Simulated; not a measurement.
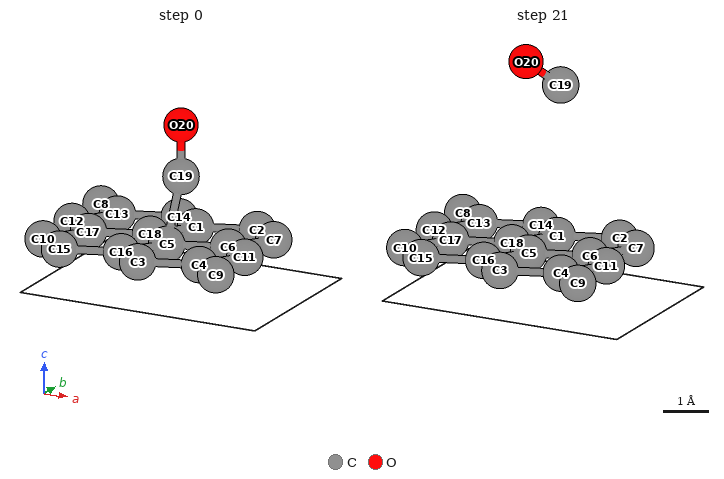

The structure of a slab of composition C19O before (left) and after (right) a relaxation, at one scale.

The picture is a ball-and-stick view of the cell of the calculation, outlined in the plane, without the vacuum (origin shifted), seen slightly off an axis.

It is CO on graphene monolayer, set down by a guess. The run was meant to prepare an end point of a later path (molecule hop) calculation, from a guessed geometry; whether the relaxed structure still is that end point isn't judged here.

All numbers below come from an electronic-structure code, DFT PBE, scalar-relativistic, plane waves, PAW.

The input:
```yaml
crystal:
  lattice:
    - [7.398, 0.0, 0.0]
    - [-3.699, 6.406856, 0.0]
    - [0.0, 0.0, 13.0]
  atoms:
    - { symbol: C, position: [0.0, 0.0, 0.0769231] }
    - { symbol: C, position: [0.2222222, 0.1111111, 0.0769231] }
    - { symbol: C, position: [0.0, 0.3333333, 0.0769231] }
    - { symbol: C, position: [0.2222222, 0.4444444, 0.0769231] }
    - { symbol: C, position: [0.0, 0.6666667, 0.0769231] }
    - { symbol: C, position: [0.2222222, 0.7777778, 0.0769231] }
    - { symbol: C, position: [0.3333333, 0.0, 0.0769231] }
    - { symbol: C, position: [0.5555556, 0.1111111, 0.0769231] }
    - { symbol: C, position: [0.3333333, 0.3333333, 0.0769231] }
    - { symbol: C, position: [0.5555556, 0.4444444, 0.0769231] }
    - { symbol: C, position: [0.3333333, 0.6666667, 0.0769231] }
    - { symbol: C, position: [0.5555556, 0.7777778, 0.0769231] }
    - { symbol: C, position: [0.6666667, 0.0, 0.0769231] }
    - { symbol: C, position: [0.8888889, 0.1111111, 0.0769231] }
    - { symbol: C, position: [0.6666667, 0.3333333, 0.0769231] }
    - { symbol: C, position: [0.8888889, 0.4444444, 0.0769231] }
    - { symbol: C, position: [0.6666667, 0.6666667, 0.0769231] }
    - { symbol: C, position: [0.8888889, 0.7777778, 0.0769231] }
    - { symbol: C, position: [0.0302512, 0.7507961, 0.1892308] }
    - { symbol: O, position: [0.0302512, 0.7507961, 0.2784615] }
basis:
  ecutwfc: 420.0
kpoints:
  mp_grid: { grid: [2, 2, 1] }
hamiltonian:
  xc: pbe
scf:
  occupations: { method: gaussian, width: 0.05 }
  lower_state_search: "off"
relax:
  f_tol: 0.03
  max_steps: 60
  adjacent_minimum: "off"
```

Launched with:
```bash
dft run input.yaml --threads 1 --pin off --max-ram 3072MiB --backend cpu --events-out ev --progress --plain --runs-dir out
```

### What changed between the two?

Over 18 accepted moves (21 points after the start) the energy falls by 4.123 eV per cell of the calculation. The largest force component goes from 3 to 0.025 eV/Å. The line search rejected the trial steps at points 11, 14, 17 of the run, counted from 0. The forces were under the threshold at step 18 (counted from 0), but the run went on from there. C19 moves most relative to the structure's centre: 2.07 Å at 15° to the normal (+c side). Largest moves by element: C 2.07 Å, O 1.53 Å. The cell doesn't change. Some distances before and after: C5–C19 1.559 → 3.814 Å, C18–C19 1.864 → 3.863 Å, C6–C19 1.976 → 3.898 Å, C19–O20 1.160 → 1.136 Å. Near contacts open: C5–C19 (1.56 → 3.81 Å).

Limits of the set-up: the periodic images lie only 7.4 Å apart, so the values are limited by the cell's size.

Timing: a run of the PBE relaxation behind this (20 atoms in its input) took 3 min (wall time) on one thread of Arm Neoverse V1. The host was shared with other jobs. The program was a development build.
